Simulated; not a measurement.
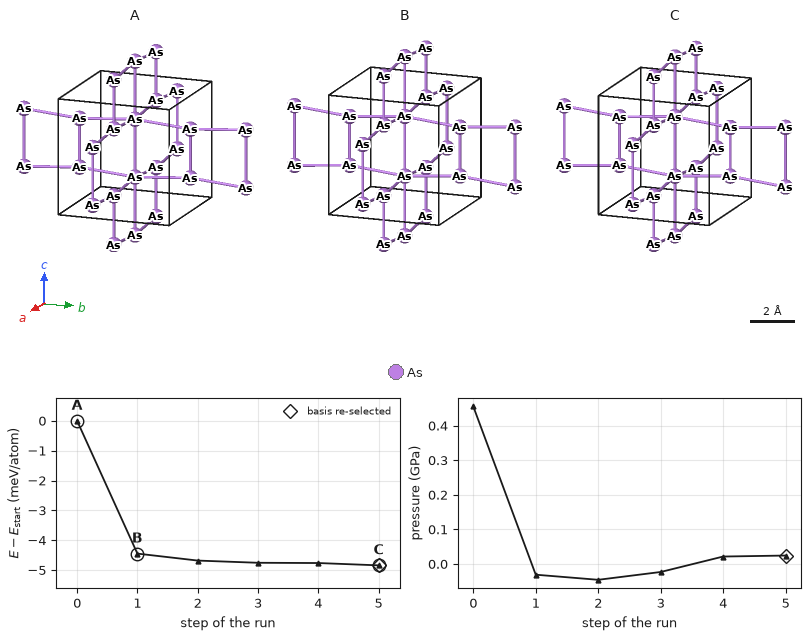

Frames of a relaxation of a crystal of As (a generated structure, set up in P4_2/mmc), marked on the history of the run. The picture is a ball-and-stick view of the cell of the calculation, seen slightly off an axis.

Level of theory: DFT PBE, scalar-relativistic, plane waves, PAW. (plane-wave cutoff 420 eV; k-point mesh 8 × 8 × 8; occupations gaussian; smearing width 0.1 eV; no spin polarisation; cell and atoms relaxed; force threshold 0.01 eV/Å; at most 80 steps)

> Describe the path.

The energy falls by 4.8 meV per atom in 4 accepted moves (5 points after the start). Largest force component: 0.039 eV/Å at the start, 0.005 eV/Å at the end. The pressure goes from 0.46 to 0.02 GPa. At 1 point the geometry stayed and the basis and grid were re-selected for the new cell (energy shift of 0.1 meV per atom at most each time). The largest moves relative to the cell, 0.036 Å, are those of As atoms. Cell: a = b 5.417 → 5.400 Å (−0.3 %), c 5.465 → 5.622 Å (+2.9 %). Volume +2.2 %. Among the contacts that change: As–As 2.733 → 2.811 Å, As–As 2.302 → 2.295 Å, As–As 2.717 → 2.712 Å. The space group stays P4_2/mmc (No. 131). The run took 7.6 min on 1 thread of Intel(R) Xeon(R) Processor @ 2.50GHz (Skylake/Cascade Lake), on a shared host, peak memory 0.73 GiB. Energy changes below include the shifts from bases selected anew. From step 0 to 1: As atoms move most (0.03 Å), volume +1.9 %, energy −4.4 meV per atom. From step 1 to 5: volume +0.3 %, energy −0.4 meV per atom.

| step | E − E(0), meV/atom | largest force component, eV/Å | pressure, GPa | volume, Å³/atom | note |
| --- | --- | --- | --- | --- | --- |
| 0 | 0.00 | 0.0385 | 0.46 | 26.726 |  |
| 1 | -4.44 | 0.1007 | -0.03 | 27.241 |  |
| 2 | -4.68 | 0.0669 | -0.05 | 27.269 |  |
| 3 | -4.75 | 0.0211 | -0.02 | 27.313 |  |
| 4 | -4.76 | 0.0050 | 0.02 | 27.323 |  |
| 5 | -4.84 | 0.0050 | 0.02 | 27.323 | same geometry, new basis |
